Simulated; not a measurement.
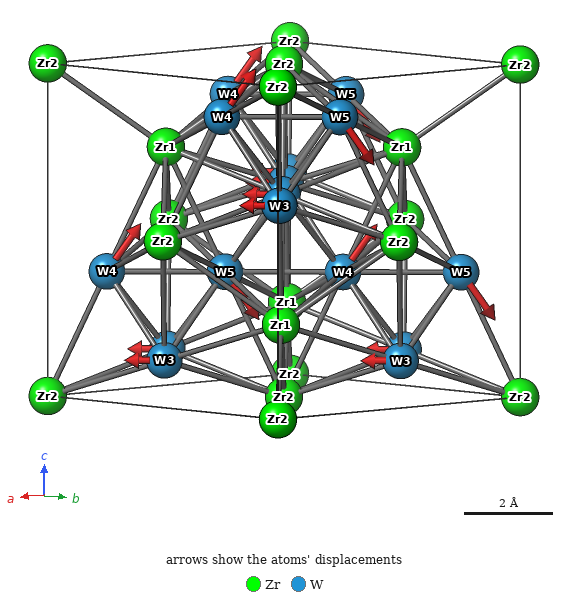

The lowest optical mode of a crystal of ZrW$_{2}$ (a generated structure), space group Fd-3m (No. 227), at the zone centre. The red arrows give the relative displacements of the atoms. A ball-and-stick model of the conventional cell (4 times the calculation's cell), seen from a free direction. Lengths and directions refer to the drawn axes.

Level of theory: DFT PBE, scalar-relativistic, plane waves, PAW.

Input
```yaml
crystal:
  lattice:
    - [0.0, 3.827699658, 3.827699658]
    - [3.827699658, 0.0, 3.827699658]
    - [3.827699658, 3.827699658, 0.0]
  atoms:
    - { symbol: Zr, position: [0.25, 0.25, 0.25] }
    - { symbol: Zr, position: [0.0, 0.0, 0.0] }
    - { symbol: W, position: [0.625, 0.625, 0.125] }
    - { symbol: W, position: [0.625, 0.125, 0.625] }
    - { symbol: W, position: [0.125, 0.625, 0.625] }
    - { symbol: W, position: [0.625, 0.625, 0.625] }
basis:
  ecutwfc: 420
kpoints:
  mp_grid: { grid: [8, 8, 8] }
hamiltonian:
  xc: pbe
scf:
  occupations: { method: fermi_dirac, width: 0.15 }
output:
  eigenvalues: true
phonons:
  method: dfpt
  eigenvectors: true
  qmesh: [2, 2, 2]
  temperatures: { t_max: 1000, t_step: 100 }
  qpath:
    path:
      - [[0.0, 0.0, 0.0], [0.5, 0.0, 0.5], [0.625, 0.25, 0.625]]
      - [[0.375, 0.375, 0.75], [0.0, 0.0, 0.0], [0.5, 0.5, 0.5], [0.5, 0.25, 0.75], [0.5, 0.0, 0.5]]
    npoints: 8
```

Launched with:
```bash
dft run input.yaml --threads 1 --pin off --max-ram 2560MiB --backend cpu --events-out ev --progress --plain --runs-dir out
```

The frequencies depend somewhat on the k-mesh and the smearing.

Is the structure stable against all modes at this point?

Answer. Yes: this softest mode has a real frequency, and so have all others here. That speaks for this wave vector alone: the rest of the zone isn't judged here. This is the T₂u mode (triply degenerate; one member of the set is drawn) at 132 cm⁻¹, the lowest optical level, silent by symmetry (neither infrared- nor Raman-active). The Zr atoms stay at rest; atoms of one kind move against one another, with no net shift of their sublattice.

Time and hardware: the PBE phonon run behind this needed 70 min on one thread of Arm Neoverse N1, with a peak memory of 2.5 GiB. The host was shared, so the time is rough. The program was a development build.
